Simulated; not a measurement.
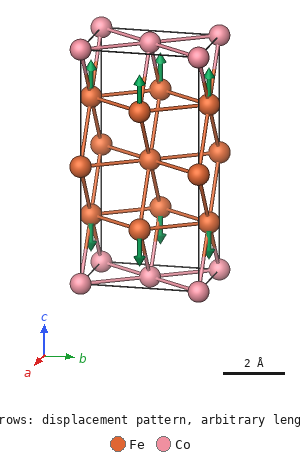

One vibrational mode of a crystal of Fe₃Co (a generated structure) at the zone centre. The green arrows give the relative displacements of the atoms. Style: ball-and-stick. Shown: the conventional cell (2 times the calculation's cell), slightly off an axis. Lengths and directions refer to the drawn axes.

The calculation used DFT PBE, scalar-relativistic, plane waves, PAW. Set-up: plane-wave cutoff 420 eV; k-point mesh 20 × 20 × 6; occupations gaussian; smearing width 0.2 eV; collinear spin.

The frequencies depend somewhat on the k-mesh and the smearing.

> What mode is this, and where does it lie in the spectrum?

This is the A_g mode at 7.04 THz, optical level 8 of 9, counted from below, Raman-active by symmetry. The Fe (2d) and Co atoms stay at rest; all motion is along c; atoms of one kind move against one another, with no net shift of their sublattice.

Cost: the PBE phonon run behind this took 4.5 min of wall time on 4 threads of Intel Xeon 6975P-C (Granite Rapids), with a peak memory of 4.6 GiB. The host was shared, so the time is rough. The program was a development build.
